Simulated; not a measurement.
## Al48N48: single-point calculation (part 1 of 2)

System: Al48N48 (P1, 96 atoms in the cell).
Method: DFT, PBE, PAW, plane waves.

The structure was built on a prototype by a generator.

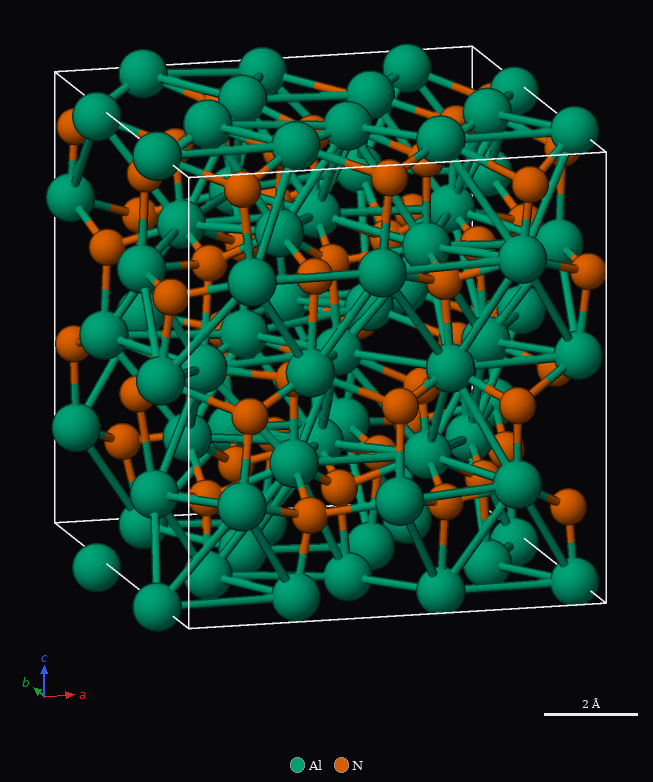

Figure 1. The structure (ball-and-stick view of the cell of the calculation, seen slightly off an axis).

Results in brief

| quantity | value |
| --- | --- |
| outcome | converged |
| space group (tolerance 0.01 Å) | P1 (1) |
| electrons treated | 384 |
| free energy | −44288.7583 eV |
| Fermi energy | 9.234 eV |
| largest force (length of the vector) | 30.933 eV/Å |
| hardware | 1 × NVIDIA GB300, 8 threads of Arm Neoverse-V2, shared host |
| wall time | 3.6 s (CPU time 7.8 s) |
| peak memory | 2.2 GiB |

Notes

The k-point mesh may be coarse for a cell of this size, so the results may not be converged.

Input
```yaml
crystal:
  lattice:
    - [9.341448, 0.000000, 0.000000]
    - [0.000000, 10.786575, 0.000000]
    - [0.000000, 0.000000, 9.967057]
  atoms:
    - { symbol: Al, position: [0.155805, 0.087486, 0.240968] }
    - { symbol: Al, position: [0.181174, 0.091307, 0.736918] }
    - { symbol: Al, position: [0.025784, 0.335597, 0.217939] }
    - { symbol: Al, position: [0.998572, 0.347337, 0.716308] }
    - { symbol: Al, position: [0.527342, 0.068550, 0.236889] }
    - { symbol: Al, position: [0.492040, 0.090334, 0.740298] }
    - { symbol: Al, position: [0.360187, 0.335319, 0.267767] }
    - { symbol: Al, position: [0.331564, 0.357842, 0.775526] }
    - { symbol: Al, position: [0.185786, 0.590130, 0.275794] }
    - { symbol: Al, position: [0.170664, 0.585488, 0.749602] }
    - { symbol: Al, position: [0.002985, 0.848913, 0.246338] }
    - { symbol: Al, position: [0.988775, 0.847276, 0.757402] }
    - { symbol: Al, position: [0.815243, 0.085916, 0.253681] }
    - { symbol: Al, position: [0.826555, 0.084665, 0.752968] }
    - { symbol: Al, position: [0.680981, 0.342034, 0.267368] }
    - { symbol: Al, position: [0.679306, 0.340980, 0.729166] }
    - { symbol: Al, position: [0.494741, 0.568014, 0.252833] }
    - { symbol: Al, position: [0.488495, 0.571216, 0.758652] }
    - { symbol: Al, position: [0.369977, 0.833688, 0.227244] }
    - { symbol: Al, position: [0.368331, 0.816765, 0.759115] }
    - { symbol: Al, position: [0.860954, 0.586732, 0.238124] }
    - { symbol: Al, position: [0.811659, 0.572468, 0.751473] }
    - { symbol: Al, position: [0.646588, 0.847841, 0.223219] }
    - { symbol: Al, position: [0.681131, 0.849922, 0.781713] }
    - { symbol: Al, position: [0.989497, 0.175866, 0.508887] }
    - { symbol: Al, position: [0.975395, 0.158361, 0.011703] }
    - { symbol: Al, position: [0.339514, 0.148839, 0.512995] }
    - { symbol: Al, position: [0.308371, 0.160052, 0.015436] }
    - { symbol: Al, position: [0.161172, 0.395990, 0.475004] }
    - { symbol: Al, position: [0.173222, 0.396809, 0.015446] }
    - { symbol: Al, position: [0.007105, 0.654288, 0.496882] }
    - { symbol: Al, position: [0.990538, 0.655899, 0.981671] }
    - { symbol: Al, position: [0.682151, 0.170785, 0.499061] }
    - { symbol: Al, position: [0.658118, 0.168652, 0.006609] }
    - { symbol: Al, position: [0.486370, 0.401747, 0.493370] }
    - { symbol: Al, position: [0.508181, 0.395405, 0.993575] }
    - { symbol: Al, position: [0.340552, 0.648465, 0.481955] }
    - { symbol: Al, position: [0.346547, 0.676411, 0.994959] }
    - { symbol: Al, position: [0.178837, 0.912929, 0.475063] }
    - { symbol: Al, position: [0.184950, 0.916975, 0.004612] }
    - { symbol: Al, position: [0.850103, 0.431600, 0.489666] }
    - { symbol: Al, position: [0.853005, 0.428572, 0.995838] }
    - { symbol: Al, position: [0.657733, 0.703349, 0.512732] }
    - { symbol: Al, position: [0.649921, 0.669490, 0.989006] }
    - { symbol: Al, position: [0.532777, 0.943493, 0.477445] }
    - { symbol: Al, position: [0.475397, 0.930456, 0.989649] }
    - { symbol: Al, position: [0.803761, 0.902248, 0.496393] }
    - { symbol: Al, position: [0.818974, 0.921994, 0.979737] }
    - { symbol: N, position: [0.960604, 0.158949, 0.178445] }
    - { symbol: N, position: [0.011093, 0.166102, 0.695535] }
    - { symbol: N, position: [0.339847, 0.152698, 0.195861] }
    - { symbol: N, position: [0.354464, 0.163849, 0.722242] }
    - { symbol: N, position: [0.175932, 0.416390, 0.181776] }
    - { symbol: N, position: [0.190495, 0.439015, 0.696164] }
    - { symbol: N, position: [0.972990, 0.661776, 0.186667] }
    - { symbol: N, position: [0.016459, 0.657804, 0.690181] }
    - { symbol: N, position: [0.662547, 0.147931, 0.209139] }
    - { symbol: N, position: [0.667482, 0.171070, 0.691990] }
    - { symbol: N, position: [0.488193, 0.396993, 0.191696] }
    - { symbol: N, position: [0.474779, 0.411775, 0.688666] }
    - { symbol: N, position: [0.328814, 0.670337, 0.188467] }
    - { symbol: N, position: [0.348661, 0.678478, 0.673812] }
    - { symbol: N, position: [0.138735, 0.925962, 0.189643] }
    - { symbol: N, position: [0.177311, 0.915747, 0.691638] }
    - { symbol: N, position: [0.835836, 0.405544, 0.190885] }
    - { symbol: N, position: [0.832439, 0.433416, 0.703522] }
    - { symbol: N, position: [0.664753, 0.648865, 0.199012] }
    - { symbol: N, position: [0.692358, 0.671721, 0.670251] }
    - { symbol: N, position: [0.498644, 0.915616, 0.185639] }
    - { symbol: N, position: [0.499907, 0.911596, 0.702084] }
    - { symbol: N, position: [0.826985, 0.913870, 0.198253] }
    - { symbol: N, position: [0.823504, 0.895912, 0.667360] }
    - { symbol: N, position: [0.181340, 0.106969, 0.434896] }
    - { symbol: N, position: [0.159899, 0.096069, 0.942507] }
    - { symbol: N, position: [0.986287, 0.336227, 0.442344] }
    - { symbol: N, position: [0.006277, 0.343890, 0.926879] }
    - { symbol: N, position: [0.539246, 0.100795, 0.438806] }
    - { symbol: N, position: [0.506743, 0.078651, 0.952545] }
    - { symbol: N, position: [0.362660, 0.346440, 0.452438] }
    - { symbol: N, position: [0.327872, 0.333476, 0.960848] }
    - { symbol: N, position: [0.197849, 0.588011, 0.421661] }
    - { symbol: N, position: [0.159779, 0.597577, 0.919372] }
    - { symbol: N, position: [0.993333, 0.837546, 0.435364] }
    - { symbol: N, position: [0.995388, 0.833483, 0.917737] }
    - { symbol: N, position: [0.813166, 0.078130, 0.430209] }
    - { symbol: N, position: [0.843204, 0.078091, 0.918580] }
    - { symbol: N, position: [0.674528, 0.362747, 0.415018] }
    - { symbol: N, position: [0.676572, 0.333649, 0.924997] }
    - { symbol: N, position: [0.483155, 0.590705, 0.434829] }
    - { symbol: N, position: [0.484480, 0.582595, 0.934462] }
    - { symbol: N, position: [0.350695, 0.838980, 0.446822] }
    - { symbol: N, position: [0.341980, 0.832207, 0.943207] }
    - { symbol: N, position: [0.827357, 0.578347, 0.457357] }
    - { symbol: N, position: [0.827211, 0.581065, 0.936555] }
    - { symbol: N, position: [0.673810, 0.828925, 0.449985] }
    - { symbol: N, position: [0.673111, 0.791731, 0.952955] }
kpoints:
  mp_grid: { grid: [1, 1, 1] }
hamiltonian:
  xc: pbe
scf:
  occupations: { method: fermi_dirac, width: 0.01 }
output:
  forces: true
  eigenvalues: true
  populations: true
  eigenstates: { kpoints: [[0, 0, 0]], e_range: [-6.0, 6.0], localisation: true }
```

Log
```
Pseudopotentials: kind: paw
Functional definition: PBE
  parameter kappa = 0.804
  parameter beta = 0.06672455060314922
  exchange = pbe_x(kappa = kappa, mu = beta*pi^2/3)
  correlation = pbe_c(beta = beta)
Crystal: 96 atoms, lattice volume = 1004.303 Å³
Basis set: ecut = 420 eV, 19611 PW (Γ), exchange–correlation on 128×150×144 points (8 copies of the dense FFT grid, shifted against one another)
Bands: 288, of which v1, the nominal top of the filled ones, is band 192 counted from 1 (191 counted from 0)
Symmetry: 1 space group operations
Space group: P1 (ITA 1), of the structure as read, at distance tolerance 1.0e-4 Å
k-points: 1
Non-local potential: Al, projectors of the file, l = 0: 2, l = 1: 2, l = 2: 1
Non-local potential: N, projectors of the file, l = 0: 2, l = 1: 2, l = 2: 1
PAW form: soft (Blöchl's): semilocal exchange-correlation on the pseudo side does not see the compensation charge
PAW one-centre angular grid: Al, 110 points (default); XC on 64 Gauss nodes
PAW one-centre angular grid: N, 110 points (default); XC on 64 Gauss nodes
Initial density: superposition of atomic densities (neutral atoms: chi_scale 0, normalization atom), corrected by the library's trained network
Initial wavefunctions: pseudopotential atomic-orbital guess
Functional: x = pbe(κ = 0.804, μ = 0.2195149727645171), c = pbe(β = 0.06672455060314922)
SCF iter   1: F=—  HF=-44288.911563 eV  |F-HF|=—  |Δ(HF+E_count)|=         —  Δρ=4.85e-3  dr2=7.15e-1  ethr=1.77e-3  ⟨swp⟩=6.0  Hψ=1327  notcnv=0  defer=45
preconditioner: auto → Resta (q_TF=auto, 2.324 Å⁻¹)  ε∞=4.3  [insulator: Δε(μ)=2.100 eV  Ē_g=12.603 eV  σ=0.010 eV  W_gap=1.00  n_scr=218 (ndim 8)  ℏωp=23.0 eV  f_vac=0.000  D(μ)=0.00/eV (n_scr^D=0)  ε∞_Penn≈4.3]
SCF iter   2: F=—  HF=-44288.810846 eV  |F-HF|=—  |Δ(HF+E_count)|=   1.01e-1  Δρ=2.32e-3  dr2=2.42e-1  ethr=1.86e-4  ⟨swp⟩=2.0  Hψ=335  notcnv=0  defer=89
SCF iter   3: F=—  HF=-44288.760597 eV  |F-HF|=—  |Δ(HF+E_count)|=   5.02e-2  Δρ=6.29e-4  dr2=1.42e-2  ethr=6.30e-5  ⟨swp⟩=2.0  Hψ=292  notcnv=0  defer=92
SCF iter   4: F=—  HF=-44288.758000 eV  |F-HF|=—  |Δ(HF+E_count)|=   2.60e-3  Δρ=2.33e-4  dr2=7.93e-4  ethr=3.71e-6  ⟨swp⟩=3.0  Hψ=481  notcnv=0  defer=92
SCF iter   5: F=—  HF=-44288.757274 eV  |F-HF|=—  |Δ(HF+E_count)|=   7.26e-4  Δρ=5.91e-5  dr2=4.30e-5  ethr=2.07e-7  ⟨swp⟩=2.0  Hψ=342  notcnv=0  defer=92
SCF iter   6: F=—  HF=-44288.758330 eV  |F-HF|=—  |Δ(HF+E_count)|=   1.06e-3  Δρ=1.91e-5  dr2=4.28e-6  ethr=1.12e-8  ⟨swp⟩=2.0  Hψ=388  notcnv=0  defer=92
SCF iter   7: F=—  HF=-44288.758330 eV  |F-HF|=—  |Δ(HF+E_count)|=   1.47e-7  Δρ=4.98e-6  dr2=3.34e-7  ethr=1.11e-9  ⟨swp⟩=2.0  Hψ=342  notcnv=0  defer=92
SCF iter   8: F=-44288.758330 eV  HF=-44288.758330 eV  |F-HF|=1.61e-8  |Δ(HF+E_count)|=   4.53e-8  Δρ=1.61e-6  dr2=2.60e-8  ethr=2.60e-11  ⟨swp⟩=15.0  Hψ=1832  notcnv=0
SCF 1 converged in 8 iterations: F = -44288.758330 eV  dr2 = 2.60e-8
  greatest PAW one-centre occupation: 0.826 electrons in one spin orbital (limit 2), on the N atom at site 94 (counted from 0), in its partial waves of l = 0
NSCF: frozen V_eff on 1 k-points
SCF converged after 8 iterations
Free energy (F): -44288.758330 eV
Harris-Foulkes:  -44288.758330 eV  (|F-HF|=1.61e-8)
Internal energy: -44288.758330 eV  (E = F + TS)
E sigma→0 (E₀):  -44288.758330 eV
Fermi energy:    9.234048 eV
--- Per-component energies (eV) ---
  E_band       = 704.250230
  E_kinetic    = 7744.167709
  E_local      = -11298.594288  (includes V_loc(G=0)·N_el)
  E_nonlocal   = 2727.639855
  E_hartree    = 3935.785629
  E_xc         = -4901.867353
  E_vxc        = -5197.047106  (∫ρ·V_xc dr)
  E_paw        = -28594.157559  (= ΣΔE_a)
  E_vpaw       = -1143.484625  (= ΣTr[D̂ρ^β])
  E_aug_tail   = 0.004715  (compensation charges beyond the density's cutoff)
  E_ewald      = -13901.737038
  E_smearing   = -0.000000  (= −TS)
  E_closure    = 0.000000  (closes the sum)
  Σ components = -44288.758330   (vs F -44288.758330, Δ=0.00e0)
```
